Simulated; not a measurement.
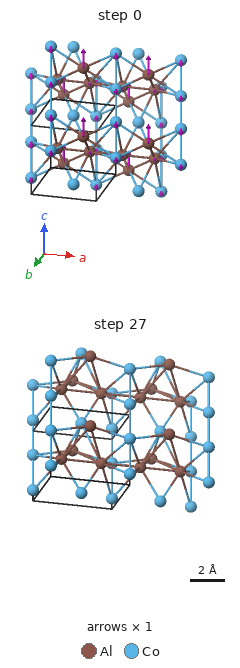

The structure of a crystal of AlCo (a generated structure, set up in Pmmm) (coarse preliminary run) before (top) and after (bottom) a relaxation, at one scale. The purple arrows give the displacements (the part carried along by the change of the cell is left out), at their true length.

Style: ball-and-stick. Shown: the cell of the calculation, repeated 2 × 1 × 2 with one cell outlined, from a free direction.

The calculation used an electronic-structure code, DFT PBE, scalar-relativistic, plane waves, PAW.

Input
```yaml
crystal:
  lattice:
    - [4.04406025, 0.0, 0.0]
    - [0.0, 4.40487149, 0.0]
    - [0.0, 0.0, 4.44097748]
  atoms:
    - { symbol: Al, position: [0.2525511, 0.5, 0.5] }
    - { symbol: Al, position: [0.7474489, 0.5, 0.5] }
    - { symbol: Al, position: [0.5, 0.0, 0.5] }
    - { symbol: Co, position: [0.0, 0.0, 0.76135392], spin: -3.0 }
    - { symbol: Co, position: [0.0, 0.0, 0.23864608], spin: 3.0 }
    - { symbol: Co, position: [0.5, 0.5, 0.0], spin: -3.0 }
basis:
  ecutwfc: 420
kpoints:
  mp_grid: { grid: [4, 4, 4] }
hamiltonian:
  xc: pbe
scf:
  occupations: { method: gaussian, width: 0.1 }
  lower_state_search: "off"
output:
  forces: true
  stress: true
  eigenvalues: true
  populations: true
magnetization:
  spin_polarized: true
relax:
  adjacent_minimum: "off"
  f_tol: 0.04
  max_steps: 70
  cell: { stress_tol: 0.4 }
```

Command:
```bash
dft run input.yaml --threads 1 --pin off --max-ram 2560MiB --backend cpu --events-out ev --progress --plain --runs-dir out
```

Q: What changed between the two?

A: The atom that moves furthest relative to the cell is Al3 (1.27 Å along +c). Largest moves by element: Al 1.27 Å, Co 0.47 Å. The volume changes by +12.4 %, with a 4.044 → 4.910 Å (+21.4 %), b 4.405 → 4.009 Å (−9.0 %), c 4.441 → 4.517 Å (+1.7 %). Some distances before and after: Al3–Co5 2.331 → 3.750 Å, Al3–Co6 3.128 → 2.229 Å, Al1–Al2 2.001 → 2.484 Å, Al1–Al2 (another image) 2.043 → 2.426 Å. New near contacts form, among them: Al3–Co6 (3.13 → 2.23 Å). Near contacts open, among them: Al3–Co5 (2.33 → 3.75 Å). Bond angles that change, for instance: Al1–Al3–Al2 180.0° → 115.9°, Al1–Al3–Al1 131.1° → 92.2°, Co4–Al3–Co4 120.3° → 154.4°. The space group (tolerance 0.01 Å) goes from Pmmm (No. 47) to Pmm2 (No. 25). Over 25 accepted moves (27 points after the start) the energy falls by 4.628 eV per cell of the calculation. Largest force component: 2.7 eV/Å at the start, 0.0023 eV/Å at the end. The pressure goes from 24.86 to −0.01 GPa. The SCF was repeated twice at an unchanged geometry on a basis and grid sized afresh for the cell, which shifted the energy by 0.157 eV per cell of the calculation at most. The program noted that the starting moments weren't kept. The run may lie on a higher electronic state than the lowest, so the end point isn't shown to be the ground-state structure.

Limits of the set-up: the k-point mesh may be coarse for a cell with partly filled bands.

Timing: the PBE cell relaxation behind this (6 atoms in its input) took 29 min on one thread of Intel Xeon at 2.5 GHz (Skylake/Cascade Lake), with a peak memory of 0.73 GiB. The host was shared, so the time is rough. The program was a development build.
